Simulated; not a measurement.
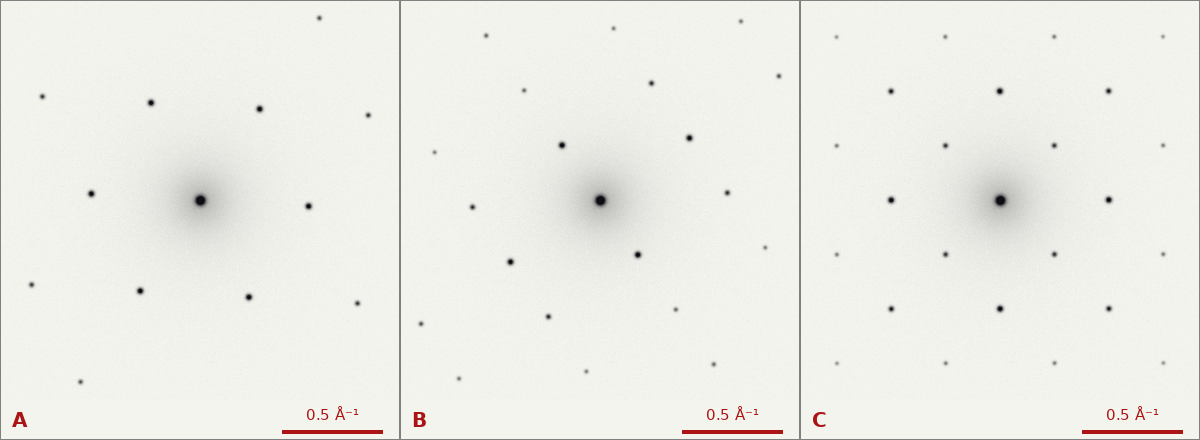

Simulated selected-area electron diffraction patterns (120 kV, kinematic approximation, thin crystal, B = 0.5 Å² for all atoms).

All three come from TbO2, space group Fm-3m (No. 225), a = 5.199 Å. Structure: the end point of a relaxation (final pressure about 8.2 GPa) with the program, DFT, PAW plane waves, r2scan; the starting structure was generated, so it need not be a known form of this composition.

Question: Assign the zone axes [001], [111], [211] to A, B and C.

Answer: A is [111]: hexagonal net of -2 2 0 at d = 1.84 Å and -2 0 2 at d = 1.84 Å, at 60.0°. B is [211]: rectangular net of -1 1 1 at d = 3.00 Å and 0 -2 2 at d = 1.84 Å, at 90.0°. C is [001]: square net of 2 0 0 at d = 2.60 Å and 0 2 0 at d = 2.60 Å, at 90.0°.

The run behind this (3 atoms in its input) took 22 s of wall time on 2 threads (processor not recorded). The program was a development build.
